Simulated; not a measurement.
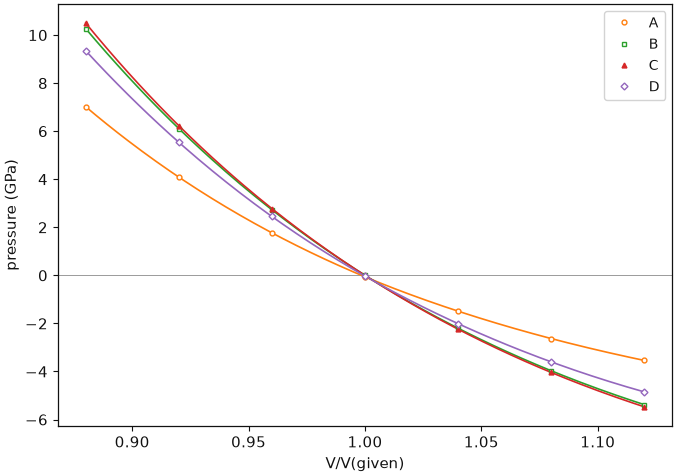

The picture above shows the pressure against V/V(given), with one curve for each functional, for Al (space group Pm-3m). The labels are replaced by letters. In alphabetical order the cases are: BLYP; LDA; PBEsol; revPBE.

How it was computed, with an electronic-structure code: plane-wave DFT, scalar-relativistic PAW made under PBE with cores redone for the functional, no dispersion; the given relaxed cell is scaled uniformly, energy at zero smearing counts from the unscaled cell, pressure at the given Fermi-Dirac smearing is positive in compression. All runs: no spin polarisation.

- wave cutoff: 420 eV
- smearing width: 0.1 eV
- k mesh: 13×13×13

Question: Which letter stands for which functional?

Answer: A: BLYP; B: PBEsol; C: LDA; D: revPBE.

Cost: 28 timed runs behind this needed 0.38 to 1.1 s of wall time each (median 0.56 s), on 2 threads of Arm Neoverse V1 or Arm Neoverse V2 (where recorded). Some hosts were shared with other jobs. The program was a development build.
